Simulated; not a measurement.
**Gd2TeO2: single-point calculation (part 2 of 2)**

Continued. System: Gd2TeO2 (I4/mmm, 20 atoms in the cell). Method: DFT PBE, scalar-relativistic, plane waves, PAW, spin-polarised; cutoff 420 eV, 2×2×2 k-mesh, Gaussian smearing of 0.02 eV, collinear spins. The structure was built on a prototype by a generator; it need not be a known phase. It belongs to a series of runs on one base structure; here: the perfect crystal in a cell of 20 atoms.

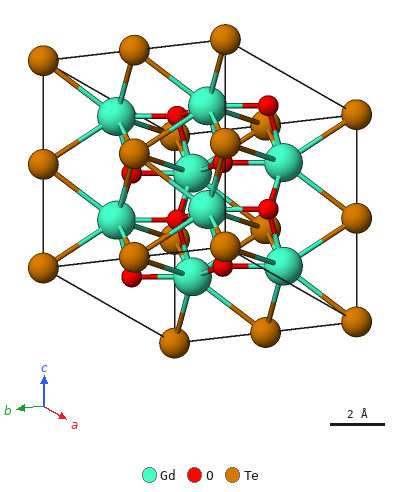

*The input geometry (ball-and-stick view of the cell of the calculation, seen at an oblique angle). An atom can appear more than once, as a periodic image.*

Output, continued:
```
  k-point 2 ↑: bands = ["-32.5758", "-32.5542", "-32.5542", "-32.5424", "-32.5353", "-32.5353", "-32.5352", "-32.5257", "-23.7970", "-23.7962", "-23.7962", "-23.7954", "-23.7921", "-23.7899", "-23.7899", "-23.7874", "-23.7854", "-23.7854", "-23.7854", "-23.7852", "-23.7847", "-23.7845", "-23.7845", "-23.7845", "-23.7757", "-23.7747", "-23.7747", "-23.7740", "-10.9046", "-10.8374", "-10.8148", "-10.8148", "-10.7880", "-10.6534", "-10.6534", "-10.2266", "-10.1449", "-10.1084", "-10.0636", "-10.0636",
      "-10.0507", "-9.9683", "-9.9683", "-9.9308", "-9.9193", "-9.9076", "-9.9076", "-9.9006", "-9.8921", "-9.8921", "-9.8831", "-9.8531", "-5.7579", "-5.4698", "-5.3406", "-5.3406", "-5.2244", "-5.2244", "-4.9945", "-4.9510", "1.4415", "1.7904", "1.7904", "2.1054", "6.6279", "6.6582", "6.8170", "6.9321", "6.9321", "7.1723", "7.2169", "7.2169", "7.2442", "7.3218", "7.3775", "7.3775", "7.3857", "7.3857", "7.4525", "7.4795",
      "7.4795", "7.5303", "7.5806", "7.5986", "7.6921", "7.6921", "7.7057", "7.7201", "7.9452", "7.9462", "7.9478", "7.9478", "7.9523", "7.9551", "7.9579", "7.9579", "7.9667", "7.9687", "7.9734", "7.9761", "7.9761", "7.9768", "7.9836", "7.9836", "7.9837", "7.9854", "7.9854", "7.9878", "7.9878", "7.9895", "8.0018", "8.0052", "8.0061", "8.0061", "8.0083", "8.0142", "8.0210", "8.0210", "8.0261", "8.0323",
      "8.0359", "8.0815", "8.1247", "8.1247", "8.1354", "8.1894", "8.1933", "8.2341", "8.2341", "8.2378", "8.4349", "8.4349", "8.5087", "8.5087", "8.7074", "8.7636", "8.7636", "8.8977", "9.0011", "9.1736", "9.1736", "9.1837", "9.4702", "9.4702", "9.5407", "9.5548", "9.6464", "9.7419", "10.3955", "10.3955", "10.5798", "10.7103", "10.8667", "11.1298", "11.2087", "11.2087", "13.3295", "14.4492", "14.5304", "14.5304",
      "14.5552", "14.9321", "15.2833", "15.2833", "15.4146", "15.4155", "15.6328", "15.6328", "15.6453", "15.6453", "15.8374", "15.8387", "16.1632", "16.1632", "16.3437", "16.5968", "16.6563", "16.6563", "16.7515", "16.9004", "16.9939", "17.0285", "17.1909", "17.1909", "17.4593", "17.5073", "17.5073", "17.5647", "17.6361", "17.6361"]
  k-point 2 ↓: bands = ["-29.5455", "-29.5154", "-29.5154", "-29.4986", "-29.4891", "-29.4891", "-29.4886", "-29.4763", "-23.7974", "-23.7966", "-23.7966", "-23.7959", "-23.7931", "-23.7908", "-23.7908", "-23.7884", "-23.7849", "-23.7848", "-23.7848", "-23.7847", "-23.7842", "-23.7840", "-23.7840", "-23.7840", "-23.7751", "-23.7741", "-23.7741", "-23.7734", "-9.3706", "-9.2728", "-9.2313", "-9.2313", "-9.1804", "-8.9738", "-8.9738", "-8.2767", "-8.0149", "-7.9744", "-7.9194", "-7.9194",
      "-7.8884", "-7.7885", "-7.7885", "-7.7476", "-7.7283", "-7.7089", "-7.7086", "-7.7086", "-7.6927", "-7.6927", "-7.6711", "-7.6426", "-5.5156", "-4.8017", "-4.8017", "-4.7864", "-4.5295", "-4.5295", "-4.2986", "-4.1988", "1.4832", "1.8234", "1.8234", "2.1218", "6.9145", "6.9733", "7.2112", "7.3388", "7.3388", "7.5122", "7.6536", "7.7001", "7.7478", "7.7478", "7.8774", "7.8774", "7.9925", "7.9925", "8.1768", "8.1768",
      "8.3555", "8.4987", "8.6027", "8.7232", "8.9714", "8.9714", "9.1445", "9.2165", "9.2165", "9.2939", "9.3399", "9.4832", "10.3408", "10.3408", "10.4961", "10.5412", "10.8866", "11.0269", "11.1391", "11.1391", "13.0533", "13.1020", "13.1020", "13.1118", "13.1225", "13.1254", "13.1254", "13.1318", "13.1411", "13.1465", "13.1465", "13.1531", "13.1647", "13.1677", "13.1677", "13.1779", "13.1883", "13.1883", "13.1883", "13.1942",
      "13.1958", "13.1958", "13.2139", "13.2201", "13.2201", "13.2251", "13.2436", "13.2436", "13.2443", "13.2445", "13.2447", "13.2596", "13.2632", "13.2632", "13.2637", "13.2684", "13.2953", "13.3032", "13.3032", "13.3623", "13.3758", "13.3758", "13.3862", "13.3862", "13.3911", "13.3980", "13.4180", "13.4473", "13.4501", "13.4740", "13.4740", "13.4790", "13.4853", "13.4853", "13.4879", "13.5078", "13.9260", "15.1004", "15.1837", "15.1898",
      "15.1898", "15.5692", "15.9431", "15.9431", "16.0392", "16.2010", "16.2517", "16.2517", "16.3145", "16.3145", "16.4063", "16.5485", "16.9133", "16.9133", "17.0597", "17.3883", "17.3883", "17.4326", "17.4741", "17.5763", "17.6693", "17.8258", "18.0703", "18.0703", "18.3056", "18.3056", "18.3601", "18.4670", "18.4998", "18.4998"]
--- Löwdin populations: 20 sites ---
  site symbol       q [e]    m [muB]
     0     Gd     17.1798     6.9685
     1     Gd     17.1798     6.9685
     2     Gd     17.1798     6.9685
     3     Gd     17.1798     6.9685
     4     Gd     17.1798     6.9685
     5     Gd     17.1798     6.9685
     6     Gd     17.1798     6.9685
     7     Gd     17.1798     6.9685
     8      O      6.5699     0.0279
     9      O      6.5699     0.0279
    10      O      6.5699     0.0279
    11      O      6.5699     0.0279
    12      O      6.5699     0.0279
    13      O      6.5699     0.0279
    14      O      6.5699     0.0279
    15      O      6.5699     0.0279
    16     Te     16.3869     0.0031
    17     Te     16.3869     0.0031
    18     Te     16.3869     0.0031
    19     Te     16.3869     0.0031
  spilling = 0.001775 (of n_electrons = 256.000000)
```

File populations.tsv:
```
# site	symbol	l	j	q_up	q_dn
# orbitals = lowdin
# n_electrons = 256.000000
# spilling = 0.001775
# projection_atom_Gd: [Kr 4d10] 4f7 5s2 5p6 5d1 6s2
0	Gd	0_5S	-	0.985211	0.986784
0	Gd	0_6S	-	0.206965	0.193158
0	Gd	1_5P	-	2.987233	2.982327
0	Gd	2_5D	-	0.900641	0.802279
0	Gd	3_4F	-	6.994115	0.141076
1	Gd	0_5S	-	0.985211	0.986784
1	Gd	0_6S	-	0.206965	0.193158
1	Gd	1_5P	-	2.987233	2.982327
1	Gd	2_5D	-	0.900641	0.802279
1	Gd	3_4F	-	6.994115	0.141076
2	Gd	0_5S	-	0.985211	0.986784
2	Gd	0_6S	-	0.206965	0.193158
2	Gd	1_5P	-	2.987233	2.982327
2	Gd	2_5D	-	0.900641	0.802279
2	Gd	3_4F	-	6.994115	0.141076
3	Gd	0_5S	-	0.985211	0.986784
3	Gd	0_6S	-	0.206965	0.193158
3	Gd	1_5P	-	2.987233	2.982327
3	Gd	2_5D	-	0.900641	0.802279
3	Gd	3_4F	-	6.994115	0.141076
4	Gd	0_5S	-	0.985211	0.986784
4	Gd	0_6S	-	0.206965	0.193158
4	Gd	1_5P	-	2.987233	2.982327
4	Gd	2_5D	-	0.900641	0.802279
4	Gd	3_4F	-	6.994115	0.141076
5	Gd	0_5S	-	0.985211	0.986784
5	Gd	0_6S	-	0.206965	0.193158
5	Gd	1_5P	-	2.987233	2.982327
5	Gd	2_5D	-	0.900641	0.802279
5	Gd	3_4F	-	6.994115	0.141076
6	Gd	0_5S	-	0.985211	0.986784
6	Gd	0_6S	-	0.206965	0.193158
6	Gd	1_5P	-	2.987233	2.982327
6	Gd	2_5D	-	0.900641	0.802279
6	Gd	3_4F	-	6.994115	0.141076
7	Gd	0_5S	-	0.985211	0.986784
7	Gd	0_6S	-	0.206965	0.193158
7	Gd	1_5P	-	2.987233	2.982327
7	Gd	2_5D	-	0.900641	0.802279
7	Gd	3_4F	-	6.994115	0.141076
8	O	0_2S	-	0.842039	0.841831
8	O	1_2P	-	2.456891	2.429170
9	O	0_2S	-	0.842039	0.841831
9	O	1_2P	-	2.456891	2.429170
10	O	0_2S	-	0.842039	0.841831
10	O	1_2P	-	2.456891	2.429170
11	O	0_2S	-	0.842039	0.841831
11	O	1_2P	-	2.456891	2.429170
12	O	0_2S	-	0.842039	0.841831
12	O	1_2P	-	2.456891	2.429170
13	O	0_2S	-	0.842039	0.841831
13	O	1_2P	-	2.456891	2.429170
14	O	0_2S	-	0.842039	0.841831
14	O	1_2P	-	2.456891	2.429170
15	O	0_2S	-	0.842039	0.841831
15	O	1_2P	-	2.456891	2.429170
16	Te	0_5S	-	0.872946	0.870760
16	Te	1_5P	-	2.323404	2.322511
16	Te	2_4D	-	4.998681	4.998634
17	Te	0_5S	-	0.872946	0.870760
17	Te	1_5P	-	2.323404	2.322511
17	Te	2_4D	-	4.998681	4.998634
18	Te	0_5S	-	0.872946	0.870760
18	Te	1_5P	-	2.323404	2.322511
18	Te	2_4D	-	4.998681	4.998634
19	Te	0_5S	-	0.872946	0.870760
19	Te	1_5P	-	2.323404	2.322511
19	Te	2_4D	-	4.998681	4.998634
```

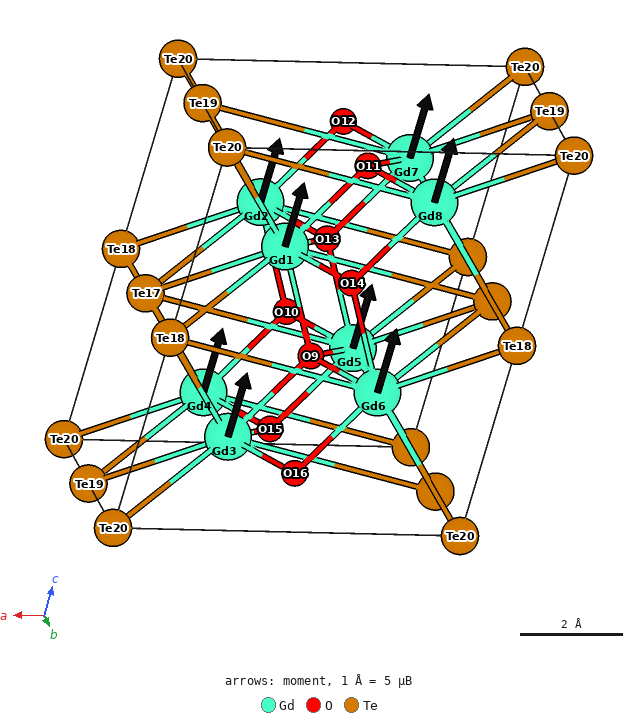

*Magnetic moments of the sites as black arrows (ball-and-stick view of the cell of the calculation, seen at an oblique angle; atoms are numbered from 1 in the order of the input); small moments hardly show. The run is collinear, so the axis drawn is arbitrary.*

Site moments: all 8 Gd atoms (6.78 μB). They are counted near the atoms and needn't add up to the moment of the cell.

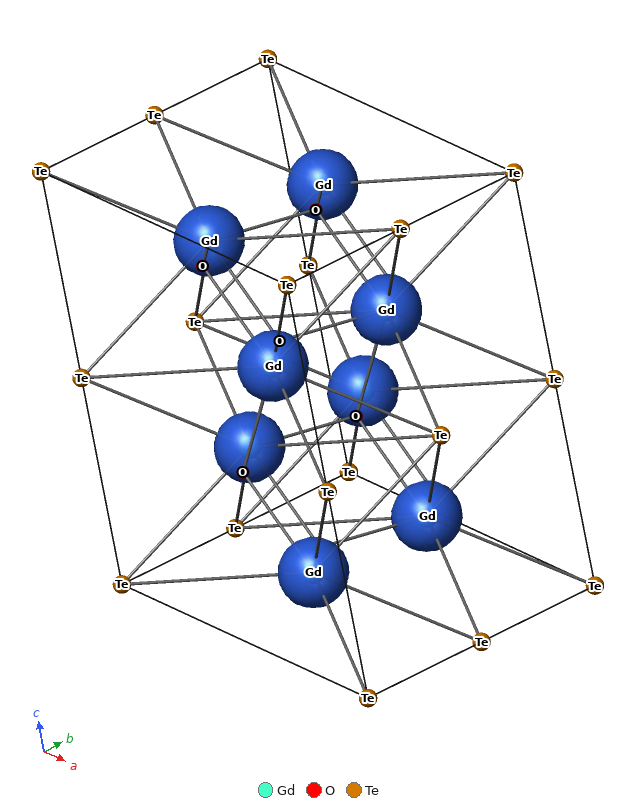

*Isosurface of the magnetisation density (up minus down) at +1.5 e/Å³ (blue), seen at an oblique angle. Sticks mark near contacts. The outline is the calculation cell.*

The cell of the calculation (20 atoms) carries 56.0 μB net. The fields are those of the smooth PAW valence density.

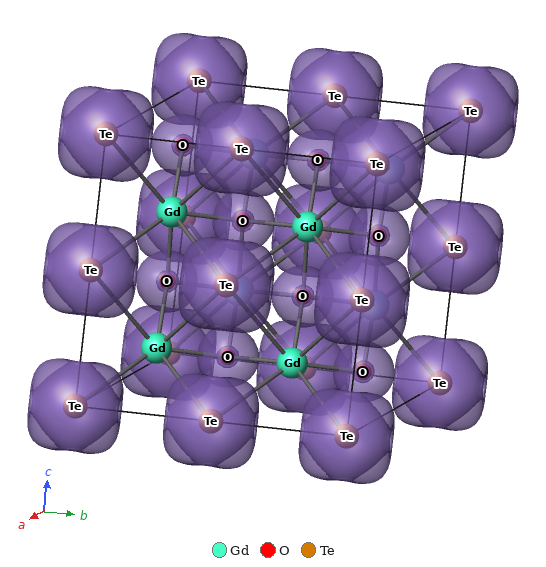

*Isosurface of the ELF at 0.65 (purple), seen slightly off an axis. Core shells and regions of very low density are left out. Sticks mark near contacts. The outline is the calculation cell.*

Along the contacts the grid gives the following. Gd–O (2.29 Å): the ELF peaks at about 0.85 in the valence shell of O, 0.6 Å from its nucleus, and drops to about 0.15 between the two atoms.

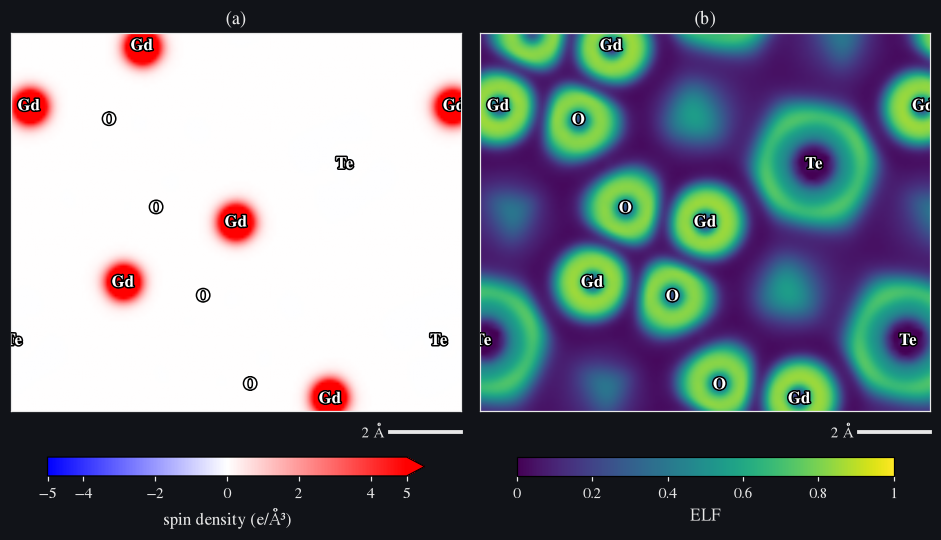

*(a) magnetisation density (up minus down); (b) electron localisation function on the (111) plane of the calculation cell.*

The section cuts through Gd, O and Te sites. Gd–O (2.29 Å): the ELF peaks at about 0.85 in the valence shell of O, 0.6 Å from its nucleus, and drops to about 0.15 between the two atoms. Gd–Te (3.48 Å): the ELF peaks at about 0.75 in the valence shell of Te, 1.3 Å from its nucleus, and drops to about 0.10 between the two atoms, which marks a largely ionic contact. The strong features right at Gd lie inside the PAW spheres (semicore, d or f shells) and say nothing about bonding. The cell of the calculation (20 atoms) carries 56.0 μB net.

This output came from the following input.

The input:
```yaml
crystal:
  lattice:
    - [1.988994709, 1.988994709, 6.3418881887]
    - [-7.9559788362, 0.0, 0.0]
    - [0.0, -7.9559788362, 0.0]
  atoms:
    - { symbol: Gd, position: [0.677435348, 0.669358837, 0.669358837], spin: 7.46 }
    - { symbol: Gd, position: [0.677435348, 0.169358837, 0.669358837], spin: 7.46 }
    - { symbol: Gd, position: [0.677435348, 0.669358837, 0.169358837], spin: 7.46 }
    - { symbol: Gd, position: [0.677435348, 0.169358837, 0.169358837], spin: 7.46 }
    - { symbol: Gd, position: [0.322564652, 0.330641163, 0.330641163], spin: 7.46 }
    - { symbol: Gd, position: [0.322564652, 0.830641163, 0.330641163], spin: 7.46 }
    - { symbol: Gd, position: [0.322564652, 0.330641163, 0.830641163], spin: 7.46 }
    - { symbol: Gd, position: [0.322564652, 0.830641163, 0.830641163], spin: 7.46 }
    - { symbol: O, position: [0.5, 0.625, 0.375] }
    - { symbol: O, position: [0.5, 0.125, 0.375] }
    - { symbol: O, position: [0.5, 0.625, 0.875] }
    - { symbol: O, position: [0.5, 0.125, 0.875] }
    - { symbol: O, position: [0.5, 0.375, 0.625] }
    - { symbol: O, position: [0.5, 0.875, 0.625] }
    - { symbol: O, position: [0.5, 0.375, 0.125] }
    - { symbol: O, position: [0.5, 0.875, 0.125] }
    - { symbol: Te, position: [0.0, 0.5, 0.5] }
    - { symbol: Te, position: [0.0, 0.0, 0.5] }
    - { symbol: Te, position: [0.0, 0.5, 0.0] }
    - { symbol: Te, position: [0.0, 1.0, 1.0] }
basis:
  ecutwfc: 420
  xc_grid: 2
kpoints:
  mp_grid: { grid: [2, 2, 2], shift: [0.5, 0.5, 0.5] }
hamiltonian:
  xc: pbe
scf:
  occupations: { method: gaussian, width: 0.02 }
  lower_state_search: "off"
output:
  forces: true
  stress: true
  eigenvalues: true
  populations: true
  write_density: true
  write_potential: true
  elf: true
  volumetric_format: npy
magnetization:
  spin_polarized: true
```

Launch command:
```bash
dft run input.yaml --threads 8 --pin off --max-ram 14336MiB --backend cpu --events-out ev --progress --plain --runs-dir out
```

Results in brief:

- outcome: converged
- space group (tolerance 0.01 Å): I4/mmm (139)
- electrons treated: 256
- free energy: −107155.9247 eV
- Fermi energy: 12.157 eV
- gap on the k-point mesh: 1.79 eV
- net moment of the cell: 56.00 μB
- integrated absolute moment: 56.04 μB
- pressure: −0.13 GPa
- largest force (length of the vector): 0.008 eV/Å
- hardware: 8 threads of Arm Neoverse V2, 24 GiB of memory available, shared host
- wall time: 8.4 s (CPU time 63 s)
- peak memory: 1.9 GiB

Remarks:

The electronic state found may not be the lowest one. Semilocal DFT without U tends to delocalise the f electrons of such compounds and to underestimate the gap.
